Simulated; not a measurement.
Given this structure, coordinates from a relaxation with DFT PBE, scalar-relativistic, plane waves, PAW; the starting structure was generated, so it need not be a known form of this composition, written in its standard cell:

```cif
data_structure
_symmetry_space_group_name_H-M 'P 1'
_symmetry_Int_Tables_number 1
_cell_length_a 7.0817
_cell_length_b 7.0817
_cell_length_c 16.7003
_cell_angle_alpha 90.000
_cell_angle_beta 90.000
_cell_angle_gamma 120.000
_cell_volume 725.32
loop_
_atom_site_label
_atom_site_type_symbol
_atom_site_fract_x
_atom_site_fract_y
_atom_site_fract_z
_atom_site_occupancy
Ir1 Ir 0.11768 0.88232 0.89450 1
Ir2 Ir 0.11768 0.23536 0.89450 1
Ir3 Ir 0.76464 0.88232 0.89450 1
Ir4 Ir 0.54898 0.45102 0.43883 1
Ir5 Ir 0.90203 0.45102 0.43883 1
Ir6 Ir 0.54898 0.09797 0.43883 1
Ir7 Ir 0.21410 0.78590 0.02673 1
Ir8 Ir 0.21410 0.42820 0.02673 1
Ir9 Ir 0.57180 0.78590 0.02673 1
Ir10 Ir 0.45257 0.54743 0.30660 1
Ir11 Ir 0.09487 0.54743 0.30660 1
Ir12 Ir 0.45257 0.90513 0.30660 1
Ir13 Ir 0.78435 0.21565 0.22783 1
Ir14 Ir 0.78435 0.56870 0.22783 1
Ir15 Ir 0.43130 0.21565 0.22783 1
Ir16 Ir 0.21565 0.78435 0.77217 1
Ir17 Ir 0.56870 0.78435 0.77217 1
Ir18 Ir 0.21565 0.43130 0.77217 1
Ir19 Ir 0.88077 0.11923 0.36007 1
Ir20 Ir 0.88077 0.76154 0.36007 1
Ir21 Ir 0.23846 0.11923 0.36007 1
Ir22 Ir 0.11923 0.88077 0.63993 1
Ir23 Ir 0.76154 0.88077 0.63993 1
Ir24 Ir 0.11923 0.23846 0.63993 1
Ir25 Ir 0.45102 0.54898 0.56117 1
Ir26 Ir 0.45102 0.90203 0.56117 1
Ir27 Ir 0.09797 0.54898 0.56117 1
Ir28 Ir 0.88232 0.11768 0.10550 1
Ir29 Ir 0.23536 0.11768 0.10550 1
Ir30 Ir 0.88232 0.76464 0.10550 1
Ir31 Ir 0.54743 0.45257 0.69340 1
Ir32 Ir 0.54743 0.09487 0.69340 1
Ir33 Ir 0.90513 0.45257 0.69340 1
Ir34 Ir 0.78590 0.21410 0.97327 1
Ir35 Ir 0.42820 0.21410 0.97327 1
Ir36 Ir 0.78590 0.57180 0.97327 1
```

**What does the kinematic electron diffraction pattern along [001] look like at 300 kV (B = 1 Å²)?**

The spots form a hexagonal net with both shortest vectors at d = 3.54 Å, 60.0° apart. They are 1 1 0 and -1 2 0. The pattern has symmetry 6mm. The lattice centring (R) removes all reflections that break −h + k + l = 3n; reflections such as 1 -5 0, 1 4 0, 4 -5 0 are allowed by the space group alone, but for these atoms absent or too weak to see.

Strongest reflections with d > 1.07 Å, one of each family (|F|² from tabulated Gaussian fits of the electron scattering factors, times a small damping for the curvature of the Ewald sphere):

```csv
hkl,d (Å),I (strongest = 100)
6 -3 0,1.180,100
3 0 0,2.044,98
4 -2 0,1.770,9
2 -1 0,3.541,5
```

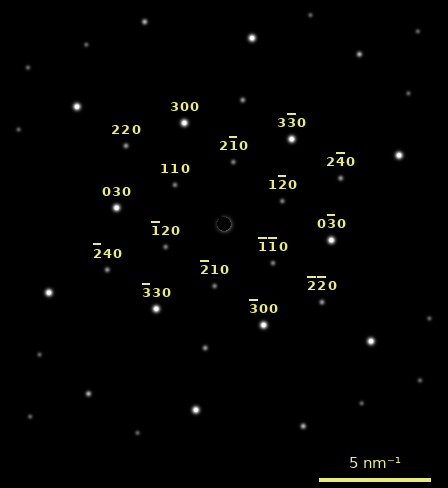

Calculated pattern, seen from the source side with [001] pointing towards the source.

Timing: the PBE cell relaxation behind this (12 atoms in its input) took 4.3 min of wall time on 4 threads (processor not recorded). The program was a development build.
